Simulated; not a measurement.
System: a slab cut from LaHg (slab content La₄Hg₄), space group Pm-3m (No. 221) (cell built by us, not taken from a database).

Structure:
```
CELL_PARAMETERS angstrom
3.91480 0.00000 0.00000
0.00000 3.91480 0.00000
0.00000 0.00000 3.91480
ATOMIC_POSITIONS crystal
La 0.00000 0.00000 0.00000
Hg 0.50000 0.50000 0.50000
```

Input of one of the runs behind the figure:
```
crystal:
  lattice:
    - [3.9147911336, 0.0, 0.0]
    - [0.0, 5.536350715, 0.0]
    - [0.0, 0.0, 23.3045260726]
  atoms:
    - { symbol: La, position: [0.0, 0.5, 0.3218258967] }
    - { symbol: Hg, position: [0.5, 0.0, 0.3218258967] }
    - { symbol: La, position: [0.0, 0.0, 0.4406086322] }
    - { symbol: Hg, position: [0.5, 0.5, 0.4406086322] }
    - { symbol: La, position: [0.0, 0.5, 0.5593913678] }
    - { symbol: Hg, position: [0.5, 0.0, 0.5593913678] }
    - { symbol: La, position: [0.0, 0.0, 0.6781741033] }
    - { symbol: Hg, position: [0.5, 0.5, 0.6781741033] }
basis:
  ecutwfc: 420
kpoints:
  mp_grid: { grid: [9, 6, 1] }
hamiltonian:
  xc: pbe
scf:
  occupations: { method: gaussian, width: 0.1 }
output:
  forces: true
  eigenvalues: true
relax:
  adjacent_minimum: "off"
  f_tol: 0.02
  max_steps: 60
efield:
  axis: 3
  dipole_correction: true
  ramp_width: 0.04
```

Run as:
```bash
dft run input.yaml --threads 2 --pin off --max-ram 4096MiB --backend cpu --events-out ev --progress --plain --runs-dir out
```

How it was computed, with an electronic-structure code: spacing and rumpling of the atomic planes of a slab cut from the relaxed bulk cell along the Miller plane (conventional indices), bottom to top, after all atoms relax, plane waves with PAW datasets, Γ-centred k mesh. Level: PBE, no spin polarisation.

space group in which the indices count 221; Miller index h 1; Miller index k 1; Miller index l 0; top plane LaHg; bottom plane LaHg; planes 4; surface cell (1, 1); slab thickness as cut 8.3 Å; vacuum 15 Å; surface area 21.67 Å²; surface a 3.915 Å; surface b 5.536 Å; surface angle 90 °; slab atoms 8; wave cutoff 420 eV; k mesh 9×6×1; occupations Gaussian; smearing width 0.1 eV; boundary dipole corrected.

Predict the spacing change of each pair of planes. The cases: 1–2; 2–3; 3–4.

1–2 gives −0.106 Å, 3–4 −0.106 Å and 2–3 0.027 Å. The spacing to next, in Å, is 2.662 for 1–2, 2.795 for 2–3 and 2.662 for 3–4.

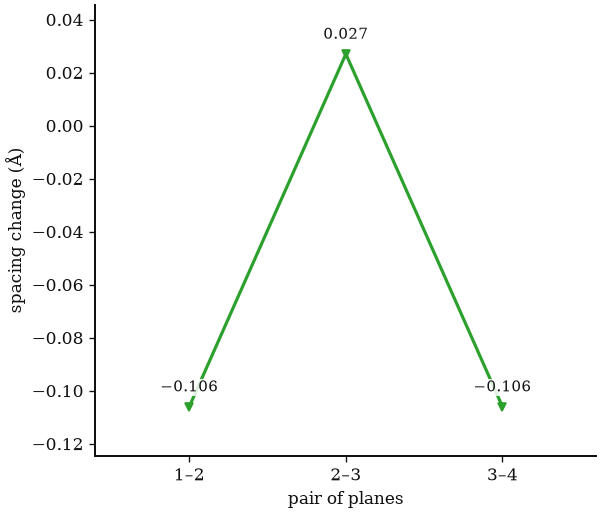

Caveats: coarse k mesh in the bulk run; f shell without a Hubbard U; k mesh lowers the symmetry in the bulk run; no spin-orbit coupling, which matters for these elements; xc potential rough in thin density.

Wall time of the runs: PBE cell relaxation (2 atoms), 19 s; PBE single point (2 runs, 2 to 8 atoms), 3.9 to 51 s each; PBE relaxation (8 atoms), 4.3 min. They ran on 2 threads of Intel Xeon Platinum 8375C (Ice Lake). The times give a sense of scale, and aren't a controlled comparison. The hosts were shared, and the program was a development build.
